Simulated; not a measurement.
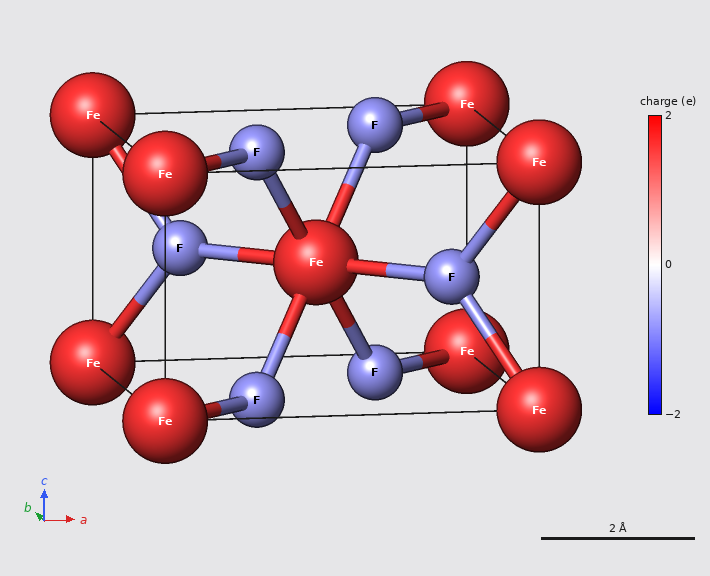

Ball-and-stick drawing of the structure, looking slightly off an axis. The lines enclose the simulation cell; boundary atoms appear with their images. The atoms of this FeF$_{2}$ cell are coloured by their Bader charge.

Level of theory and settings: DFT, PAW plane waves, PBE+U, plane waves up to 420 eV, a 5×5×7 grid in reciprocal space, Fermi-Dirac smearing of 0.025 eV, U_eff = 5.26 eV on Fe d, collinear spins. The state is antiferromagnetic.

**Give the charges by element.**

Most positive: Fe; most negative: F. Charges: about Fe +1.6 e; F -0.8 e.

Note that this is a generated cell, made by putting these elements into a known structure type (the compound may or may not exist in this form), and that it hasn't been relaxed. It was the input of a calculation with the program.

The run behind this (6 atoms in its input) took 72 s (wall time) on one thread (processor not recorded). The program was a development build.
